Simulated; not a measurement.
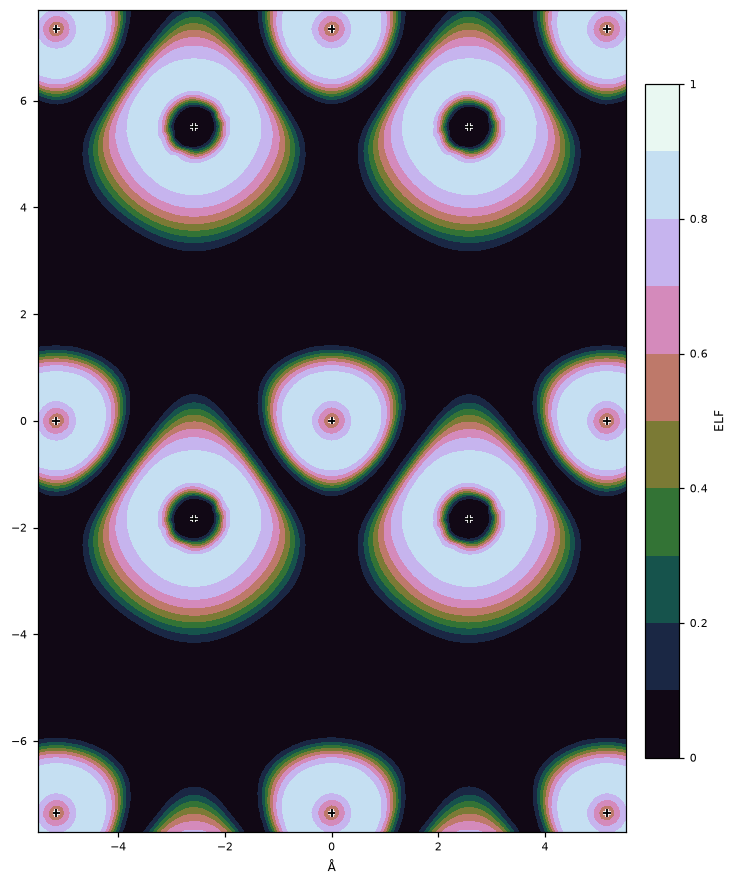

The ELF on a plane through atoms (crosses mark nuclei in the plane).

These are results of DFT, PBEsol, plane waves, PAW, not measurements.

Candidates:
A. KBr, a = 10.33 Å, b = 10.32 Å, c = 10.38 Å, α = 59.89°, β = 59.73°, γ = 60.34°. Space group F222; a cell that goes back to a database of computed crystals (as listed there, or changed since), not necessarily the ambient phase; started from the BeS-216 prototype, which need not be the ambient phase; changed on purpose from its base cell (shaken).
B. KF, a = 8.93 Å, b = 8.93 Å, c = 5.26 Å, α = 90.00°, β = 90.04°, γ = 119.99°. Space group P2₁/c; a cell that goes back to a database of computed crystals (as listed there, or changed since), not necessarily the ambient phase; started from the BeO-186 prototype, which need not be the ambient phase; changed on purpose from its base cell (shaken).

> Which candidate gave the map?

Candidate A: KBr on the (101̄) plane of the calculation cell, which holds K and Br. K–Br (3.17 Å): the ELF is about 0.15 at the midpoint and 0.05 at its lowest between the atoms: a largely ionic contact.

Timing: of two timed runs behind this (PBEsol relaxation; inputs of 16 atoms), the shorter took 37 s of wall time and the longer 64 s, on one NVIDIA H100 GPU, with 2 threads of AMD EPYC 7R13 (Zen 3). The hosts were shared with other jobs. The program was a development build.
